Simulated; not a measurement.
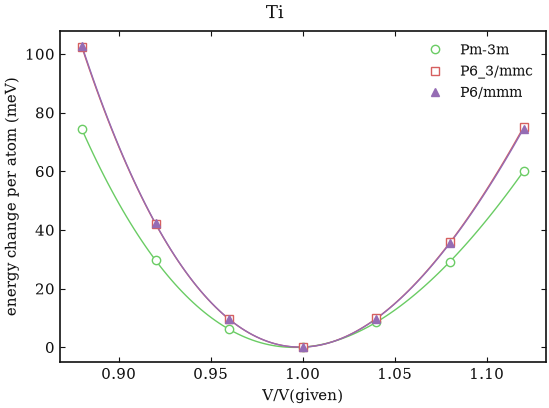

Plotted: energy change per atom against V/V(given), with one curve for each structure, for Ti. Each energy curve has its own zero, so the curves don't rank the structures.

Method: plane-wave DFT, scalar-relativistic PAW made under PBE with cores redone for the functional, no dispersion; the given relaxed cell is scaled uniformly, energy at zero smearing counts from the unscaled cell, pressure at the given Fermi-Dirac smearing is positive in compression. Level: PBE, no spin polarisation.

wave cutoff 420 eV; smearing width 0.1 eV.

Settings that differ: Pm-3m: k mesh 13×13×13; P6_3/mmc: k mesh 14×14×4; P6/mmm: k mesh 9×9×13; V(given) differs: Pm-3m 18.50 Å³/atom, P6_3/mmc 17.50 Å³/atom, P6/mmm 17.16 Å³/atom.

Tabulate the plotted points.

Pm-3m:
```tsv
V/V(given)	energy change per atom (meV)
0.88	74.24
0.92	29.66
0.96	6.07
1.00	0.00
1.04	8.52
1.08	29.19
1.12	59.96
```

P6_3/mmc:
```tsv
V/V(given)	energy change per atom (meV)
0.88	102
0.92	42
0.96	10
1.00	0
1.04	10
1.08	36
1.12	75
```

P6/mmm:
```tsv
V/V(given)	energy change per atom (meV)
0.88	103
0.92	42
0.96	10
1.00	0
1.04	10
1.08	35
1.12	74
```

Cost: 21 timed runs behind this (PBE equation of state) took 1.3 to 13 s of wall time each (median 6.8 s), on one thread of Intel Xeon Platinum 8259CL (Skylake/Cascade Lake). Launch command: `dft run input.yaml --threads 1 --pin off --max-ram 3584MiB --backend cpu --events-out ev --progress --plain --runs-dir out`. The hosts were shared, and the program was a development build.
